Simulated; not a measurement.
**Run report: HfB, single-point calculation (part 2 of 2)**

HfB (slab, 4 atoms in the cell); DFT, r2SCAN, all-electron LAPW, scalar-relativistic, no spin polarisation; 12×12×1 k-mesh, Fermi–Dirac smearing of 0.05 eV.

Geometry of the input (Å; fractional positions):
```
3.4115  0.0000  0.0000
0.0000  3.4115  0.0000
0.0000  0.0000  18.4123
Hf 0.0000  0.0000  0.4345
B  0.5000  0.5000  0.4345
Hf 0.5000  0.5000  0.5655
B  0.0000  0.0000  0.5655
```

Output, continued:
```
  k-point 27: bands = ["-203.0152", "-203.0152", "-203.0122", "-203.0122", "-203.0122", "-203.0122", "-202.9614", "-202.9614", "-202.9405", "-202.9404", "-173.7063", "-173.7063", "-61.5896", "-61.5896", "-29.7548", "-29.7548", "-29.6963", "-29.6963", "-29.5727", "-29.5727", "-10.1092", "-10.1092", "-10.1055", "-10.1055", "-10.1040", "-10.1039", "-10.0680", "-10.0680", "-10.0576", "-10.0576", "-9.9985", "-9.9985", "-9.9951", "-9.9951", "-4.9110", "-4.9110", "-0.1790", "-0.1790", "1.6700", "1.6700", "2.1078", "2.1078", "2.5117", "2.5117", "6.1673", "6.1673", "6.7335", "6.7335", "8.1189", "8.1189"]
--- Löwdin populations: 4 sites ---
  site symbol       q [e]
     0     Hf     71.1449
     1      B      5.8103
     2     Hf     71.1449
     3      B      5.8103
  spilling = 0.000582 (of n_electrons = 154.000000)
```

File dos.tsv:
```
# E-E_F[eV]	g_bin_mean(E)[states/eV]	N(E)
# format = dft-dos/2
# fermi_ev = 1.431489
# fermi_mp_grid = 12 12 1
# fermi_mp_shift = 0 0 0
# tetrahedron_fermi_ev = 1.398876
# g_bin_mean(E): the states in a bin one row spacing wide, centred on E, divided by that spacing. States that the method places at a single energy (under output.dos.method: tetrahedron, those of a tetrahedron whose four corners have one energy) are counted whole in the row whose bin holds that energy (on the edge of two bins, in the lower row). The sum of g_bin_mean over a run of rows, times the row spacing, is the number of states from half a spacing under the first of them to half a spacing over the last (a plain sum, not the trapezoid rule).
-14.000000	0.000000e0	4.000000e1
-13.800000	0.000000e0	4.000000e1
-13.600000	0.000000e0	4.000000e1
-13.400000	0.000000e0	4.000000e1
-13.200000	0.000000e0	4.000000e1
-13.000000	0.000000e0	4.000000e1
-12.800000	0.000000e0	4.000000e1
-12.600000	0.000000e0	4.000000e1
-12.400000	0.000000e0	4.000000e1
-12.200000	0.000000e0	4.000000e1
-12.000000	0.000000e0	4.000000e1
-11.800000	0.000000e0	4.000000e1
-11.600000	6.586338e1	4.000000e1
-11.400000	7.413662e1	6.800000e1
-11.200000	0.000000e0	6.800000e1
-11.000000	0.000000e0	6.800000e1
-10.800000	0.000000e0	6.800000e1
-10.600000	0.000000e0	6.800000e1
-10.400000	0.000000e0	6.800000e1
-10.200000	0.000000e0	6.800000e1
-10.000000	0.000000e0	6.800000e1
-9.800000	0.000000e0	6.800000e1
-9.600000	0.000000e0	6.800000e1
-9.400000	0.000000e0	6.800000e1
-9.200000	0.000000e0	6.800000e1
-9.000000	2.914117e-6	6.800000e1
-8.800000	3.197975e-1	6.802089e1
-8.600000	3.706140e-1	6.809885e1
-8.400000	4.134976e-1	6.818133e1
-8.200000	4.040688e-1	6.826050e1
-8.000000	4.375354e-1	6.834413e1
-7.800000	4.464179e-1	6.843398e1
-7.600000	4.560468e-1	6.852336e1
-7.400000	4.949702e-1	6.861817e1
-7.200000	7.729331e-1	6.872785e1
-7.000000	9.629878e-1	6.891695e1
-6.800000	1.065729e0	6.912263e1
-6.600000	1.206380e0	6.934535e1
-6.400000	1.828691e0	6.960903e1
-6.200000	2.938837e0	7.018736e1
-6.000000	2.165033e0	7.064018e1
-5.800000	2.605501e0	7.109508e1
-5.600000	1.904275e0	7.158889e1
-5.400000	1.018625e0	7.187914e1
-5.200000	1.880565e-1	7.199999e1
-5.000000	0.000000e0	7.200000e1
-4.800000	0.000000e0	7.200000e1
-4.600000	0.000000e0	7.200000e1
-4.400000	0.000000e0	7.200000e1
-4.200000	0.000000e0	7.200000e1
-4.000000	3.552961e-2	7.200000e1
-3.800000	5.667785e-1	7.204989e1
-3.600000	7.748705e-1	7.220087e1
-3.400000	9.099274e-1	7.236242e1
-3.200000	1.027819e0	7.255603e1
-3.000000	1.189941e0	7.277784e1
-2.800000	1.525278e0	7.304142e1
-2.600000	2.109317e0	7.339012e1
-2.400000	2.264534e0	7.387478e1
-2.200000	1.859662e0	7.428191e1
-2.000000	1.722926e0	7.461791e1
-1.800000	1.696651e0	7.496404e1
-1.600000	1.398742e0	7.528561e1
-1.400000	2.617304e0	7.567389e1
-1.200000	3.752794e0	7.619977e1
-1.000000	7.689569e0	7.741408e1
-0.800000	6.120411e0	7.881381e1
-0.600000	4.212664e0	7.993447e1
-0.400000	3.421186e0	8.062874e1
-0.200000	3.932592e0	8.137341e1
0.000000	3.893626e0	8.212144e1
0.200000	2.618861e0	8.286567e1
0.400000	1.507648e0	8.322696e1
0.600000	1.264340e0	8.352130e1
0.800000	6.933508e-1	8.370240e1
1.000000	3.914899e-1	8.380295e1
1.200000	9.210340e-1	8.390841e1
1.400000	1.237808e0	8.415651e1
1.600000	1.287239e0	8.439164e1
1.800000	1.703133e0	8.469226e1
2.000000	2.978067e0	8.511930e1
2.200000	2.777510e0	8.575373e1
2.400000	2.659840e0	8.628176e1
2.600000	3.852626e0	8.687316e1
2.800000	2.648505e0	8.763626e1
3.000000	9.808929e-1	8.801991e1
3.200000	2.900435e-1	8.807540e1
3.400000	1.106511e0	8.818011e1
3.600000	2.055119e0	8.852785e1
3.800000	2.235062e0	8.895343e1
4.000000	1.827907e0	8.937214e1
4.200000	1.908073e0	8.973832e1
4.400000	2.407725e0	9.015026e1
4.600000	4.323120e0	9.075859e1
4.800000	8.459520e0	9.228530e1
5.000000	3.945536e0	9.342950e1
5.200000	5.489223e0	9.432722e1
5.400000	4.443268e0	9.537839e1
5.600000	3.661587e0	9.610198e1
5.800000	4.265091e0	9.692081e1
6.000000	2.907701e0	9.763021e1
6.200000	2.938513e0	9.820562e1
6.400000	3.658672e0	9.895568e1
6.600000	2.760248e0	9.949437e1
6.800000	1.071316e0	9.995205e1
7.000000	1.297565e-3	1.000000e2
7.200000	0.000000e0	1.000000e2
7.400000	0.000000e0	1.000000e2
7.600000	0.000000e0	1.000000e2
7.800000	0.000000e0	1.000000e2
8.000000	0.000000e0	1.000000e2
```

File populations.tsv:
```
# site	symbol	l	j	q
# orbitals = lowdin
# n_electrons = 154.000000
# spilling = 0.000582
# projection_atom_Hf: 1s2 2s2 2p6 3s2 3p6 3d10 4s2 4p6 4d10 4f14 5s2 5p6 5d2 6s2
# projection_atom_B: 1s2 2s2 2p1
0	Hf	0_1S	-	1.999999
0	Hf	0_2S	-	1.999977
0	Hf	0_3S	-	1.999706
0	Hf	0_4S	-	1.997077
0	Hf	0_5S	-	1.950554
0	Hf	0_6S	-	0.502362
0	Hf	1_2P	-	5.999999
0	Hf	1_3P	-	5.999987
0	Hf	1_4P	-	5.999815
0	Hf	1_5P	-	5.970288
0	Hf	2_3D	-	9.999994
0	Hf	2_4D	-	9.999910
0	Hf	2_5D	-	2.730116
0	Hf	3_4F	-	13.995134
1	B	0_1S	-	1.991618
1	B	0_2S	-	1.184695
1	B	1_2P	-	2.633937
2	Hf	0_1S	-	1.999999
2	Hf	0_2S	-	1.999977
2	Hf	0_3S	-	1.999706
2	Hf	0_4S	-	1.997077
2	Hf	0_5S	-	1.950554
2	Hf	0_6S	-	0.502362
2	Hf	1_2P	-	5.999999
2	Hf	1_3P	-	5.999987
2	Hf	1_4P	-	5.999815
2	Hf	1_5P	-	5.970288
2	Hf	2_3D	-	9.999994
2	Hf	2_4D	-	9.999910
2	Hf	2_5D	-	2.730117
2	Hf	3_4F	-	13.995134
3	B	0_1S	-	1.991618
3	B	0_2S	-	1.184695
3	B	1_2P	-	2.633937
```

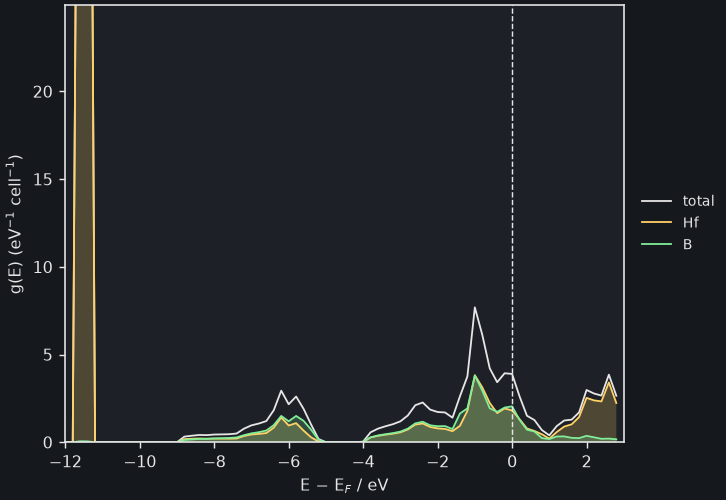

Density of states (projected on atomic shells), with energies from the Fermi level. There are states at the Fermi level: a metal at this level of theory.

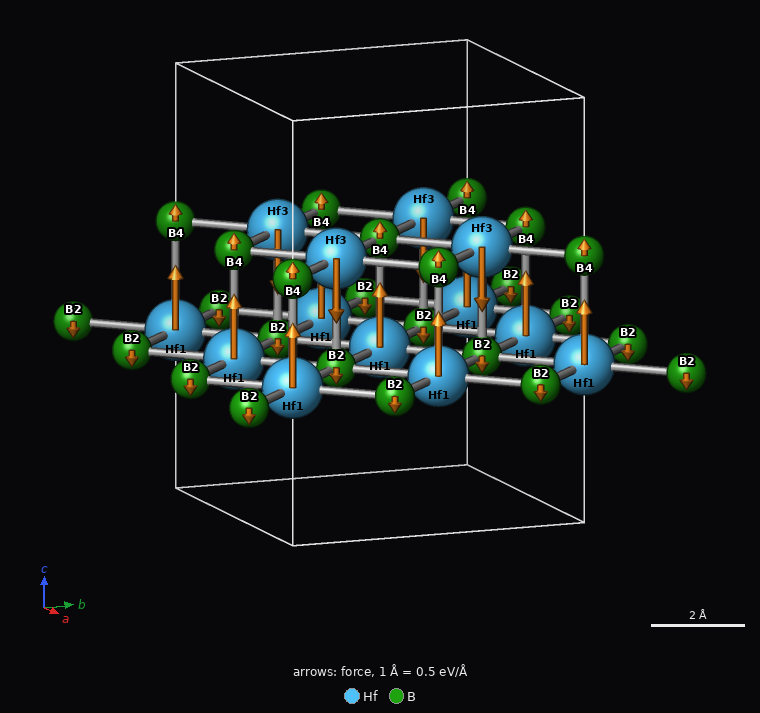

Forces on the atoms as orange arrows (ball-and-stick view of the 2 × 2 repeat of the cell, with the vacuum cut short, seen slightly off an axis; bonded neighbours outside the cell are drawn too; atoms are numbered from 1 in the order of the input). The largest act on Hf1, Hf3 (0.73 eV/Å). The geometry is not a stationary point of this energy.

Results in brief:

| quantity | value |
| --- | --- |
| outcome | converged |
| electrons in bands | 82 |
| free energy | −821941.9049 eV |
| Fermi energy | 1.431 eV |
| electronic character | metal |
| largest force (length of the vector) | 0.728 eV/Å |
| wall time | 97 s |
| peak memory | 0.76 GiB |

Remarks:

Spin–orbit coupling is left out, which matters for Hf.

Hardware: one thread of Intel Xeon Platinum 8488C (Sapphire Rapids). The host was shared with other jobs. The program was a development build.
